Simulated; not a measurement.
## Single-point calculation of TaSi

System: TaSi (4 atoms in the cell).
Method: DFT, PBE, plane waves, PAW, Ueff = 40 eV on Ta d, no spin polarisation.

The structure was made by a generator, so it may or may not be a known phase. Some settings of this run were made unusual or wrong on purpose. Figures and captions count atoms from 1; the log counts them from 0 in places.

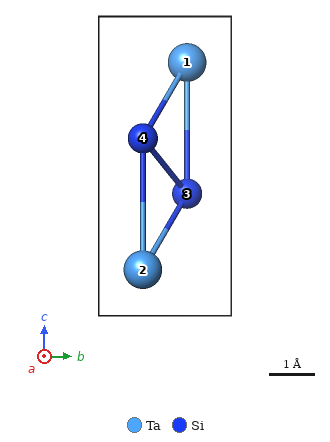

**Figure 1.** The input geometry (ball-and-stick view of the cell of the calculation, along the a axis; atoms are numbered from 1 in the order of the input). Near neighbours in the crystal (not all of them lie inside the picture): Ta has 4 Si at 2.61 to 2.94 Å and 3 Ta at 2.86 Å; Si has 3 Si at 2.34 Å and 4 Ta at 2.61 to 2.94 Å.

Input
```yaml
crystal:
  lattice:
    - [3.4345860091, 0.0, 0.0]
    - [-1.7172930046, 2.9744387354, 0.0]
    - [0.0, 0.0, 6.6963174805]
  atoms:
    - { symbol: Ta, position: [0.3333333333, 0.6666666667, 0.8463408723] }
    - { symbol: Ta, position: [0.6666666667, 0.3333333333, 0.1536591277] }
    - { symbol: Si, position: [0.3333333333, 0.6666666667, 0.4076616214] }
    - { symbol: Si, position: [0.6666666667, 0.3333333333, 0.5923383786] }
basis:
  ecutwfc: 420
kpoints:
  mp_grid: { grid: [18, 18, 8] }
hamiltonian:
  xc: pbe
  hubbard: { sites: [{ species: Ta, l: d, u_eff: 40.0 }] }
scf:
  occupations: { method: gaussian, width: 0.1 }
  max_iter: 100
output:
  forces: true
  eigenvalues: true
  stress: true
```

Hardware: 1 thread of Intel Xeon @ 2.70GHz, 189 GiB of memory available, shared host.

Launch command:
```bash
dft run input.yaml --threads 1 --pin off --max-ram 2560MiB --backend cpu --events-out ev --progress --plain --runs-dir out
```

What the program printed
```
Ta: projections on atomic orbitals take those of the free atom [Kr 4d10 4f14] 5s2 5p6 5d3 6s2, of charge +0.00 (hamiltonian.pseudopotentials.projection_atoms); the dataset's partial waves leave at most 6.0e-5 of an orbital's norm unspanned inside its sphere
Si: projections on atomic orbitals take those of the free atom [Ne] 3s2 3p2, of charge +0.00 (hamiltonian.pseudopotentials.projection_atoms); the dataset's partial waves leave at most 6.1e-8 of an orbital's norm unspanned inside its sphere
Engine: dft, x86_64-unknown-linux-gnu
Pseudopotentials: kind: paw
Pseudopotential: Ta, paw, valence charge 13, recommended cutoff 420 eV (normal), Ta.paw
Pseudopotential: Si, paw, valence charge 4, recommended cutoff 420 eV (normal), Si.paw
Functional definition: PBE
  parameter kappa = 0.804
  parameter beta = 0.06672455060314922
  exchange = pbe_x(kappa = kappa, mu = beta*pi^2/3)
  correlation = pbe_c(beta = beta)
Crystal: 4 atoms, lattice volume = 68.409 Å³
Basis set: ecut = 420 eV, 1331 PW (Γ), exchange–correlation on 48×48×90 points (8 copies of the dense FFT grid, shifted against one another)
Bands: 21, of which v1, the nominal top of the filled ones, is band 17 counted from 1 (16 counted from 0)
Symmetry: 12 space group operations
Space group: P-3m1 (ITA 164), of the structure as read, at distance tolerance 4.1e-5 Å
k-points: 266 of 2592
Non-local potential: Ta, projectors of the file, l = 0: 3, l = 1: 2, l = 2: 2, l = 3: 1
Non-local potential: Si, projectors of the file, l = 0: 2, l = 1: 2, l = 2: 2
PAW form: soft (Blöchl's): semilocal exchange-correlation on the pseudo side does not see the compensation charge
PAW one-centre angular grid: Ta, 590 points (default); XC on 64 Gauss nodes
PAW one-centre angular grid: Si, 110 points (default); XC on 64 Gauss nodes
Initial density: superposition of atomic densities (chi_scale 0.1, normalization cell, long waves of neutral atoms under a Hubbard term (reshape's long-wave potential 0.09 eV rms, cloud 2.81 Å wide))
Initial wavefunctions: pseudopotential atomic-orbital guess
Functional: x = pbe(κ = 0.804, μ = 0.2195149727645171), c = pbe(β = 0.06672455060314922)
SCF iter   1: F=—  HF=-21055.434777 eV  |F-HF|=—  |Δ(HF+E_count)|=         —  Δρ=1.45e-1  dr2=7.11e1  ethr=3.10e-3  ⟨swp⟩=6.9  Hψ=32182  notcnv=0
preconditioner: auto → Kerker (q_TF=auto, 2.428 Å⁻¹)  [metal: Δε(μ)=0.004 eV  Ē_g=7.889 eV  σ=0.100 eV  W_gap=0.02  n_scr=22 (ndim 8)  ℏωp=19.0 eV  f_vac=0.000  D(μ)=2.92/eV (n_scr^D=22)]
SCF iter   2: F=—  HF=-21056.572646 eV  |F-HF|=—  |Δ(HF+E_count)|=    1.14e0  Δρ=1.09e-1  dr2=4.30e1  ethr=3.10e-3  ⟨swp⟩=5.2  Hψ=17508  notcnv=0  defer=17
SCF iter   3: F=—  HF=-21056.531581 eV  |F-HF|=—  |Δ(HF+E_count)|=   4.11e-2  Δρ=2.08e-2  dr2=2.21e-1  ethr=3.10e-3  ⟨swp⟩=10.3  Hψ=34173  notcnv=0  defer=138
SCF iter   4: F=—  HF=-21056.646278 eV  |F-HF|=—  |Δ(HF+E_count)|=   1.15e-1  Δρ=1.48e-2  dr2=6.95e-1  ethr=6.51e-4  ⟨swp⟩=6.6  Hψ=18369  notcnv=0  defer=91
SCF iter   5: F=—  HF=-21056.622738 eV  |F-HF|=—  |Δ(HF+E_count)|=   2.35e-2  Δρ=3.80e-3  dr2=3.89e-2  ethr=6.51e-4  ⟨swp⟩=7.5  Hψ=17882  notcnv=0  defer=102
SCF iter   6: F=—  HF=-21056.625462 eV  |F-HF|=—  |Δ(HF+E_count)|=   2.72e-3  Δρ=9.32e-4  dr2=2.26e-3  ethr=1.14e-4  ⟨swp⟩=3.4  Hψ=12202  notcnv=0  defer=62
SCF iter   7: F=—  HF=-21056.625747 eV  |F-HF|=—  |Δ(HF+E_count)|=   2.85e-4  Δρ=3.24e-4  dr2=3.27e-4  ethr=6.65e-6  ⟨swp⟩=3.0  Hψ=9673  notcnv=0  defer=52
SCF iter   8: F=—  HF=-21056.625742 eV  |F-HF|=—  |Δ(HF+E_count)|=   4.81e-6  Δρ=1.88e-4  dr2=1.25e-4  ethr=9.63e-7  ⟨swp⟩=2.4  Hψ=8255  notcnv=0  defer=52
SCF iter   9: F=—  HF=-21056.625749 eV  |F-HF|=—  |Δ(HF+E_count)|=   6.53e-6  Δρ=2.86e-5  dr2=2.77e-6  ethr=3.68e-7  ⟨swp⟩=3.0  Hψ=8896  notcnv=0  defer=50
SCF iter  10: F=—  HF=-21056.625751 eV  |F-HF|=—  |Δ(HF+E_count)|=   1.66e-6  Δρ=8.18e-6  dr2=5.58e-8  ethr=2.94e-10  ⟨swp⟩=19.4  Hψ=64850  notcnv=0
SCF iter  11: F=-21056.625751 eV  HF=-21056.625751 eV  |F-HF|=2.15e-8  |Δ(HF+E_count)|=   1.00e-8  Δρ=3.87e-6  dr2=2.34e-8  ethr=1.64e-10  ⟨swp⟩=4.9  Hψ=28779  notcnv=0
SCF 1 converged in 11 iterations: F = -21056.625751 eV  dr2 = 2.34e-8
  greatest PAW one-centre occupation: 0.998 electrons in one spin orbital (limit 2), on the Ta atom at site 1 (counted from 0), in its partial waves of l = 0
```

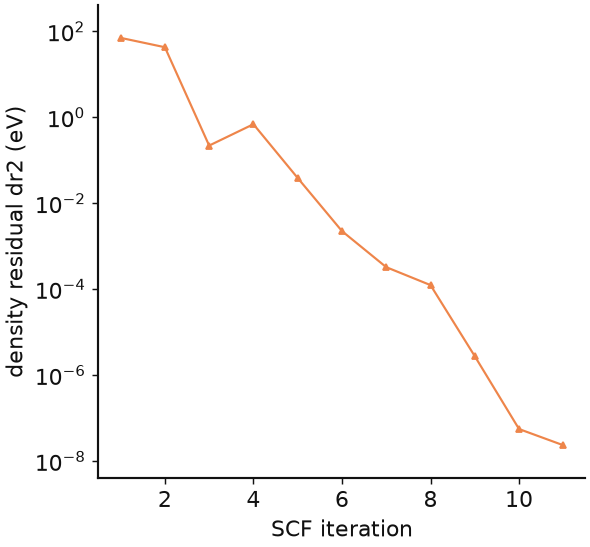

**Figure 2.** Convergence of the self-consistent field: density residual dr2 against the SCF iteration. The residual comes down, with one marked jump up, by a factor of about 3, at step 4.

```
SCF converged after 11 iterations
Free energy (F): -21056.625751 eV
Harris-Foulkes:  -21056.625751 eV  (|F-HF|=2.15e-8)
Internal energy: -21056.615163 eV  (E = F + TS)
E sigma→0 (E₀):  -21056.620457 eV
Entropy (-TS):   -0.010587 eV (-2.647 meV/atom)
Fermi energy:    21.595631 eV
--- Per-component energies (eV) ---
  E_band       = -296.366762
  E_kinetic    = 855.081139
  E_local      = -1577.905466  (includes V_loc(G=0)·N_el)
  E_nonlocal   = 66.504751
  E_hartree    = 535.978522
  E_xc         = -553.706296
  E_vxc        = -508.896617  (∫ρ·V_xc dr)
  E_hubbard    = 10.473918  (on-site DFT+U / exact-exchange correction)
  E_vhub       = 10.120598  (the Hubbard potential's part of the band-sum identity)
  E_paw        = -17807.514724  (= ΣΔE_a)
  E_vpaw       = -213.233148  (= ΣTr[D̂ρ^β])
  E_aug_tail   = 0.000263  (compensation charges beyond the density's cutoff)
  E_ewald      = -2585.527270
  E_smearing   = -0.010587  (= −TS)
  E_closure    = 0.000000  (closes the sum)
  Σ components = -21056.625751   (vs F -21056.625751, Δ=0.00e0)
--- Forces (eV/Å), atoms counted from 1 ---
  atom   1  Ta    -0.00000000     0.00000000   -14.33865881
  atom   2  Ta     0.00000000    -0.00000000    14.33865881
  atom   3  Si    -0.00000000     0.00000000     4.42119362
  atom   4  Si     0.00000000    -0.00000000    -4.42119362
  max |Σ_I F_I| component: 1.78e-15 eV/Å
--- Stress (GPa, compression-positive) ---
      191.294343      -0.000000       0.000000
       -0.000000     191.294343      -0.000000
        0.000000      -0.000000     208.109046
  P = ⅓ Tr σ = 196.8992 GPa (1968.992 kbar)
--- Band table (eV; the first three rows and the last of 266) ---
  k-point 0: bands = ["-60.8872", "-60.7016", "-27.2491", "-26.8593", "-26.8593", "-26.7314", "-26.6960", "-26.6960", "3.2700", "8.1604", "8.6001", "17.2059", "19.9753", "19.9753", "21.6773", "21.9123", "22.7279", "22.7279", "23.3275", "24.4515", "24.4515"]
  k-point 1: bands = ["-60.8862", "-60.7029", "-27.2489", "-26.8594", "-26.8594", "-26.7316", "-26.6961", "-26.6961", "3.3131", "7.4087", "9.4544", "16.9074", "19.9701", "19.9701", "21.5062", "21.9146", "22.7865", "22.7865", "23.5002", "24.0124", "24.0124"]
  k-point 2: bands = ["-60.8830", "-60.7066", "-27.2483", "-26.8596", "-26.8596", "-26.7321", "-26.6961", "-26.6961", "3.4332", "6.6172", "10.5536", "16.1419", "19.9595", "19.9595", "21.0568", "22.1075", "22.8622", "22.8622", "23.6418", "23.6418", "23.8767"]
  k-point 265: bands = ["-60.7212", "-60.7212", "-27.0326", "-27.0326", "-26.9061", "-26.7047", "-26.7047", "-26.6971", "11.3870", "11.3870", "11.9381", "11.9381", "14.6180", "14.9262", "18.5082", "18.5082", "19.9881", "19.9881", "20.3839", "23.2333", "24.9582"]
Occupation matrices written to [file]
```

Outcome

- outcome: converged
- space group (tolerance 0.01 Å): P-3m1 (164)
- electrons treated: 34
- free energy: −21056.6258 eV
- Fermi energy: 21.596 eV
- gap on the k-point mesh: none (metallic)
- pressure: 196.90 GPa
- largest force (length of the vector): 14.339 eV/Å
- wall time: 62 s
- peak memory: 0.89 GiB

This input holds a deliberate fault: an enormous or negative U (`hamiltonian.hubbard`). Such a U lies far outside the physical range. The run converged all the same; its numbers are those of the faulty input and shouldn't be used.
